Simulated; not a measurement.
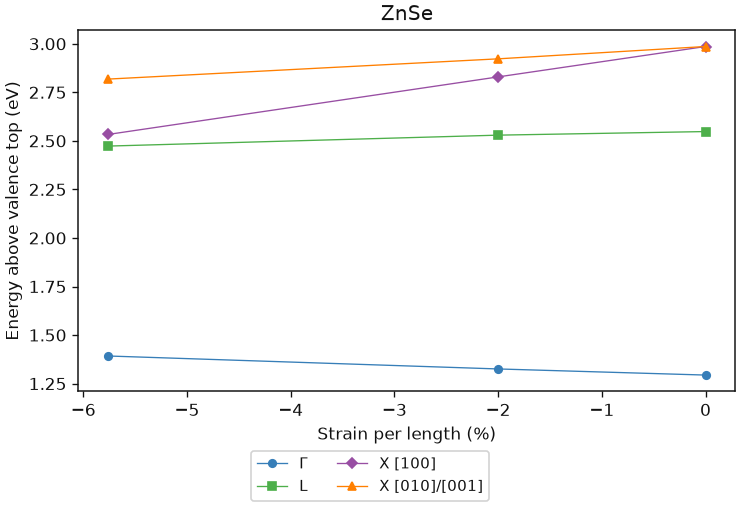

Lowest conduction level at each named k point, counted from the valence-band top at Γ.

System: zincblende ZnSe, space group F-43m (No. 216), 2 atoms in the primitive cell, relaxed with r2SCAN; unstrained, cubic a = 5.665 Å. The cell is strained along x with the other two lengths held; symmetry fixes the atoms. Points keep the names of the unstrained cell; those that the strain makes unlike carry their directions on the cubic axes x, y, z. PBE, built-in PAW set, no spin polarisation, no spin-orbit coupling, 8×8×8 k mesh, 420 eV cutoff.

Q: How does the strain split the X points of the conduction band?

A: Unstrained, the X points are equivalent. At −5.76 % the lowest conduction level is 2.53 eV at X [100] and 2.82 eV at X [010]/[001] above the valence top, a splitting of 0.29 eV, or 49 meV for each 1 % of strain on average.

Q: Which of these conduction levels is lowest, and does that change?

A: The lowest is the one at Γ, over the whole range, so among these points the gap stays direct.

The values:
```
 strain  Γ (eV)  L (eV)  X [100] (eV)  X [010]/[001] (eV)
−5.76 %    1.39    2.47          2.53                2.82
   −2 %    1.33    2.53          2.83                2.92
    0 %    1.29    2.55          2.99                2.99
```

The strain splits the threefold valence top at Γ, and levels count from its highest part. Spin-orbit coupling is left out, which matters for Se. LDA, GGA and most meta-GGA functionals understate gaps.

Timing: 3 timed runs behind this (PBE single point; inputs of 2 atoms) took 1.1 to 5.4 s of wall time each, on 2 to 4 threads of AMD EPYC 7R13 (Zen 3) or Intel Xeon at 2.5 GHz (Skylake/Cascade Lake), where recorded. Launch command of the longest: `dft run input.yaml --threads 4 --pin off --max-ram 4608MiB --backend cpu --events-out ev --progress --plain --runs-dir out`. Some hosts were shared with other jobs. The program was a development build.
